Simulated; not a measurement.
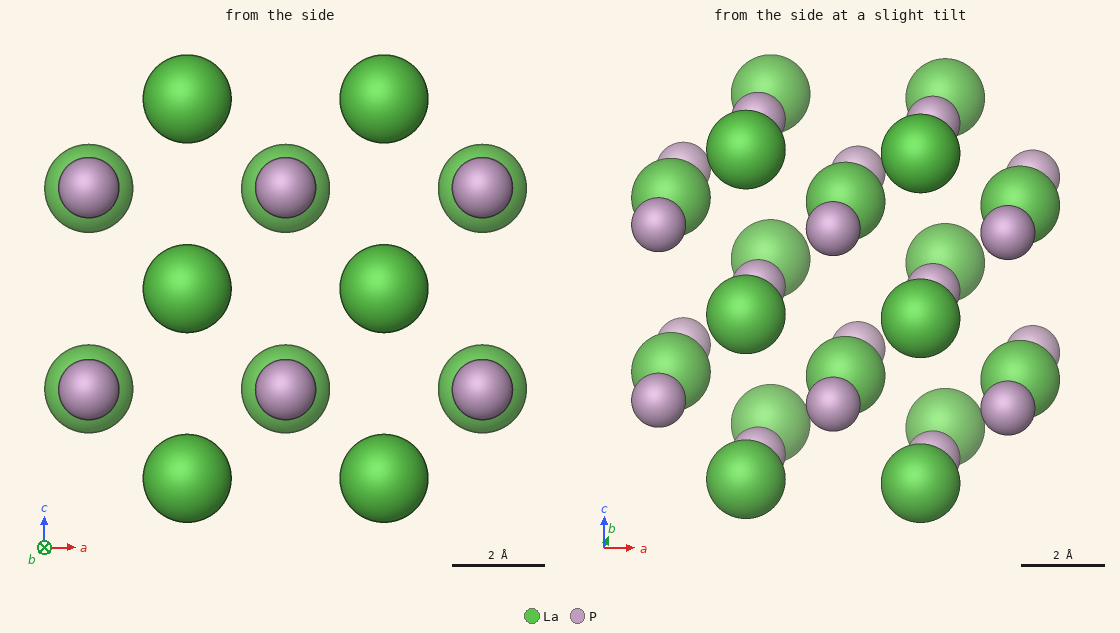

A spheres-only picture of a periodic slab, seen from the side and from the side at a slight tilt. The surface normal points up in side views; the vacuum is left out. 2×1 cells are drawn in the plane, with atoms at the edges repeated.

The cell holds 5 La, 5 P. The slab was cut from bulk LaP (Fm-3m).

### What is exposed at the top and at the bottom?

The top face ends in La and P, the bottom face in La and P. The two faces are alike.

### How far apart are the outermost atoms along the normal?

About 8 Å from the lowest to the highest atom.

### What is the stacking of atomic planes, top to bottom?

Five planes: LaP / LaP / LaP / LaP / LaP.

### Give the Miller indices of the face.

(1 1 0).

Theory: DFT PBE, scalar-relativistic, plane waves, PAW. Numerical settings: a kinetic-energy cutoff of 420 eV, the zone sampled with 8×6×1 points, Gaussian smearing of 0.1 eV, no spin polarisation.

### Give the work function of each face.

3.28 eV on both faces.

The model was built from a structure type filled with these elements by a generator (whether the compound takes this form wasn't checked); a slab was cut from it. The atoms were relaxed in a fixed cell with DFT PBE, scalar-relativistic, plane waves, PAW.

Cost: the PBE relaxation behind this (10 atoms in its input) took 3.5 min of wall time on 2 threads of Arm Neoverse V1, with a peak memory of 0.99 GiB. The command was `dft run input.yaml --threads 2 --pin off --max-ram 5632MiB --backend cpu --events-out ev --progress --plain --runs-dir out`. The host was shared with other jobs. The program was a development build.
